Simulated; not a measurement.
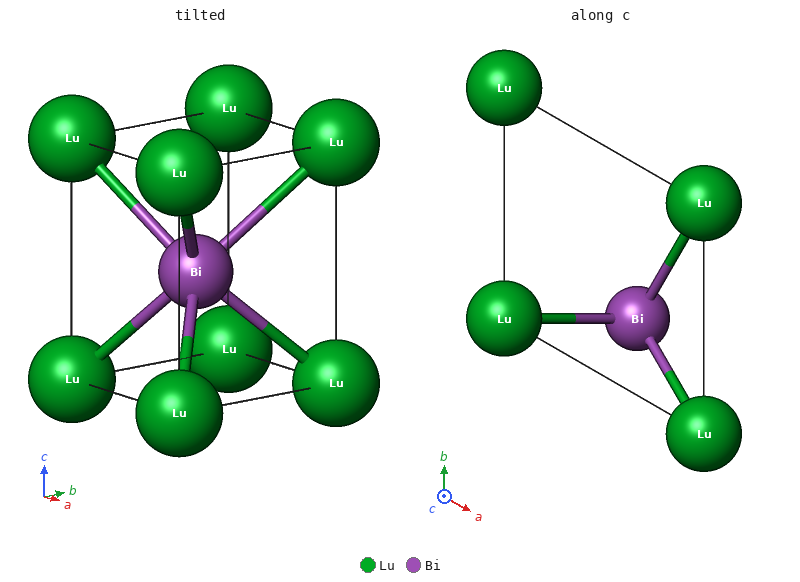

The image is a ball-and-stick drawing of a crystal, viewed slightly off an axis and along the c axis. Thin lines show the conventional unit cell, with boundary atoms drawn in all their periodic places. Cell: a = 4.27 Å, b = 4.27 Å, c = 3.91 Å, α = 90.00°, β = 90.00°, γ = 120.00°.

Provenance: a structure type filled with these elements by a generator (whether the compound takes this form wasn't checked). Earlier steps of the study, as a rule a relaxation of our own, may have changed the cell and positions, so they can lie some per cent off the listed ones. It was run through an electronic-structure code as a DFT input.

> Give a description of the structure.

Its composition is LuBi. It belongs to space group P-6m2 (No. 187) and has a primitive hexagonal lattice. The prototype is tungsten carbide (WC) type. With Z = 1, the cell contains 1 Lu, 1 Bi. Lu bonds to six Bi in a trigonal prismatic arrangement at about 3.1 Å. Each Bi atom is coordinated by six Lu in a trigonal prismatic arrangement at about 3.1 Å. The bonds build a three-dimensional framework.

The calculation used DFT r2SCAN, scalar-relativistic, plane waves, PAW, with plane waves up to 500 eV, k-points on a 10×10×10 grid, Gaussian smearing of 0.05 eV, no spin polarisation.

> What is the band gap, if any?

A metal: bands cross the Fermi level.

> Give the Bader charge of each element.

Lu +1.61 e; Bi -1.61 e.

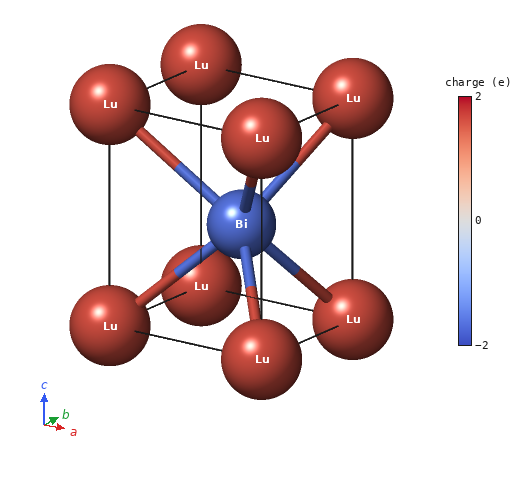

The atoms coloured by those charges. The run's cell of 2 atoms is drawn.

> Is this the optimised geometry for these settings?

Yes. All forces vanish to within 0.01 eV/Å. The pressure is 0.0 GPa, close to zero.

Cost: the r2SCAN single point behind this (2 atoms in its input) took 91 s (wall time) on 2 threads of Arm Neoverse V2, with a peak memory of 0.68 GiB. The command was `dft run input.yaml --threads 2 --pin off --max-ram 2662MiB --backend cpu --events-out ev --progress --plain --runs-dir out`. The host was shared, so the time is rough. The program was a development build.
